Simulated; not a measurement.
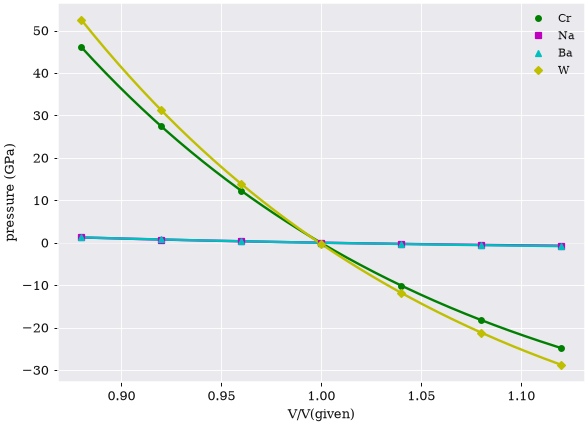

The figure shows the pressure against V/V(given), with one curve for each element, for Ba, Cr, Na and W (all in space group Im-3m (No. 229)).

How it was computed, with an electronic-structure code: plane-wave DFT, scalar-relativistic PAW made under PBE with cores redone for the functional, no dispersion; the given relaxed cell is scaled uniformly, energy at zero smearing counts from the unscaled cell, pressure at the given Fermi-Dirac smearing is positive in compression. Level: r2SCAN, no spin polarisation.

- wave cutoff: 500 eV
- smearing width: 0.1 eV

Settings that differ: Cr: k mesh 25×25×25; Na: k mesh 17×17×17; Ba: k mesh 14×14×14; W: k mesh 23×23×23; V(given) differs: Cr 11.33 Å³/atom, Na 37.71 Å³/atom, Ba 65.30 Å³/atom, W 15.92 Å³/atom.

For Cr: how does the pressure vary with V/V(given)?

Answer. It falls from 46.06 GPa at V/V(given) 0.88 to −24.81 GPa at 1.12, and changes sign near 1.00.

For Na: read off the course of the pressure.

Answer. It falls from 1.24 GPa at V/V(given) 0.88 to −0.70 GPa at 1.12, and changes sign near 1.00.

For Ba: how does the pressure vary with V/V(given)?

Answer. It falls from 1.26 GPa at V/V(given) 0.88 to −0.80 GPa at 1.12, and changes sign near 1.00.

Limits of the calculation: held non-magnetic: a magnetic state may lie lower (Cr).

Run times: 28 timed runs behind this (r2SCAN equation of state) needed 5.8 to 16 s of wall time each (median 9.7 s), on one thread (processor not recorded). The program was a development build.
